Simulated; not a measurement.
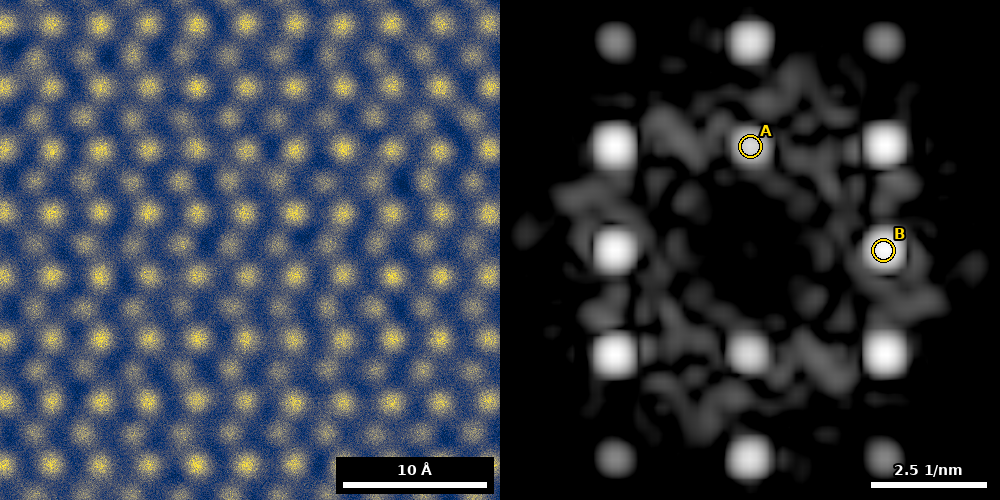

Integrated-DPC-like image of ThTe (P-6m2, No. 187) along [100]. Simulated as the projected potential of neutral atoms (B = 0.8 Å²) blurred by a 1.30 Å probe, the thin-sample limit of integrated differential phase contrast. Shot noise and the speckle of an amorphous layer were added. Atomic positions: the geometry relaxed at fixed volume with DFT LDA, scalar-relativistic, plane waves, PAW; the starting structure was generated, so it need not be a known form of this composition.

The right panel is the modulus of the image's Fourier transform on a logarithmic scale.

a = 3.941 Å, b = 3.941 Å, c = 4.420 Å, α = 90.00°, β = 90.00°, γ = 120.00°

### Index the marked spots and give their plane spacings (the zone axis points at the viewer; indices equivalent by symmetry, or all signs reversed, are as good).

A: (0 0 -1), d = 4.42 Å; B: (0 -1 0), d = 3.41 Å. A and B enclose 90°, and every spot obeys the zone law hu + kv + lw = 0 for [100].

Timing: the LDA fixed-volume relaxation behind this (2 atoms in its input) needed 8.9 s (wall time) on 4 threads of Arm Neoverse N1, with a peak memory of 0.51 GiB. The host was shared with other jobs. The program was a development build.
